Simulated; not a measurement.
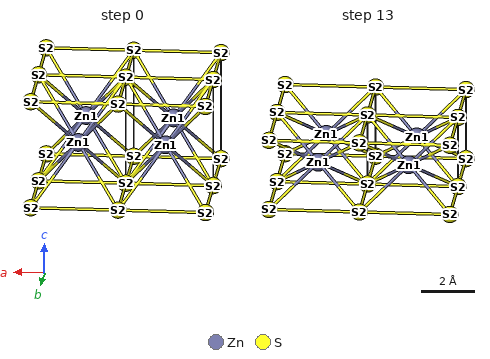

The structure of solid ZnS (a generated structure, set up in P4/mmm) (coarse preliminary run) before (left) and after (right) a relaxation, at one scale.

A ball-and-stick model of the cell of the calculation, repeated 2 × 2 × 1 with one cell outlined, seen from a free direction.

Theory: DFT PBE, scalar-relativistic, plane waves, PAW.

Input
```yaml
crystal:
  lattice:
    - [3.32070898, 0.0, 0.0]
    - [0.0, 3.32070898, 0.0]
    - [0.0, 0.0, 4.22172132]
  atoms:
    - { symbol: Zn, position: [0.5, 0.5, 0.5] }
    - { symbol: S, position: [0.0, 0.0, 0.0] }
basis:
  ecutwfc: 420
kpoints:
  mp_grid: { grid: [6, 6, 4] }
hamiltonian:
  xc: pbe
scf:
  occupations: { method: gaussian, width: 0.1 }
  lower_state_search: "off"
output:
  forces: true
  stress: true
  eigenvalues: true
relax:
  adjacent_minimum: "off"
  f_tol: 0.04
  max_steps: 70
  cell: { stress_tol: 0.4 }
```

Run as
```bash
dft run input.yaml --threads 1 --pin off --max-ram 2560MiB --backend cpu --events-out ev --progress --plain --runs-dir out
```

Q: Summarise the run.

A: Over 12 accepted moves (13 points after the start) the energy falls by 558 meV per atom. All forces vanish by symmetry, so only the cell relaxes. The pressure goes from −11.12 to −0.06 GPa. The SCF was repeated once at an unchanged geometry on a basis and grid sized afresh for the cell, which shifted the energy by 0.7 meV per atom at most. The atoms keep their places relative to the cell (all moves are under 0.005 Å). Cell: a = b 3.321 → 3.439 Å (+3.6 %), c 4.222 → 2.752 Å (−34.8 %). Volume −30.1 %. Near-neighbour distances that change, for instance: S2–S2 4.222 → 2.752 Å, Zn1–S2 3.157 → 2.794 Å, S2–S2 (another image) 3.321 → 3.439 Å. The space group stays P4/mmm (No. 123).

Limits of the set-up: the k-point mesh may be coarse for a cell with partly filled bands.

Timing: the PBE cell relaxation behind this (2 atoms in its input) took 22 s (wall time) on one thread of Arm Neoverse V2, with a peak memory of 0.3 GiB. The host was shared, and the program was a development build.
